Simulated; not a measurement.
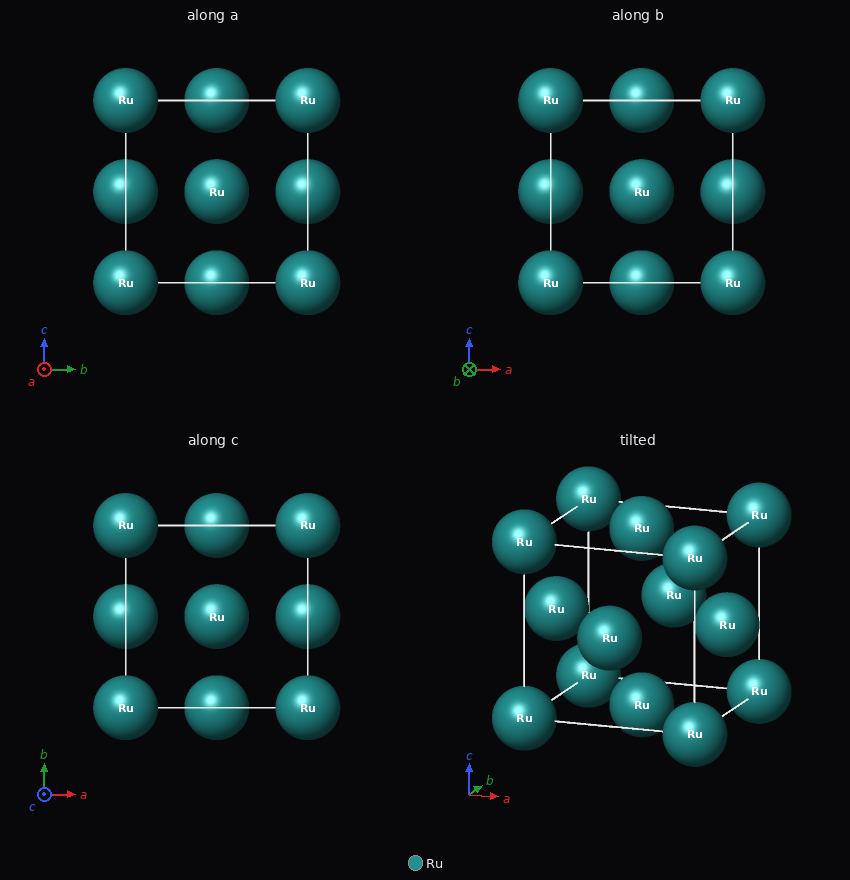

The figure gives a spheres-only picture of the atoms, viewed along the a axis, along the b axis, along the c axis and slightly off an axis. The lines enclose the conventional unit cell; boundary atoms appear with their images.

Lattice parameters: a = 3.7587 Å, b = 3.7587 Å, c = 3.7587 Å, α = 90.000°, β = 90.000°, γ = 90.000°.

Express the structure as a CIF with its space group and independent sites.

```cif
data_structure
_symmetry_space_group_name_H-M 'F m -3 m'
_symmetry_Int_Tables_number 225
_cell_length_a 3.7587
_cell_length_b 3.7587
_cell_length_c 3.7587
_cell_angle_alpha 90.000
_cell_angle_beta 90.000
_cell_angle_gamma 90.000
_cell_volume 53.10
loop_
_atom_site_label
_atom_site_type_symbol
_atom_site_symmetry_multiplicity
_atom_site_Wyckoff_symbol
_atom_site_fract_x
_atom_site_fract_y
_atom_site_fract_z
_atom_site_occupancy
Ru1 Ru 4 a 0.0000 0.0000 0.0000 1
```

It goes back to a structure type filled with this element by a generator (whether the element takes this form wasn't checked). The cell was then set to another volume. It went into a calculation with the program.

At this level of theory the cell isn't at rest (compressed, at 7 GPa), so its distances can differ from those at equilibrium, the more so the softer the solid.

The r2SCAN single point behind this took 3.7 s of wall time on 2 threads (processor not recorded). The program was a development build.
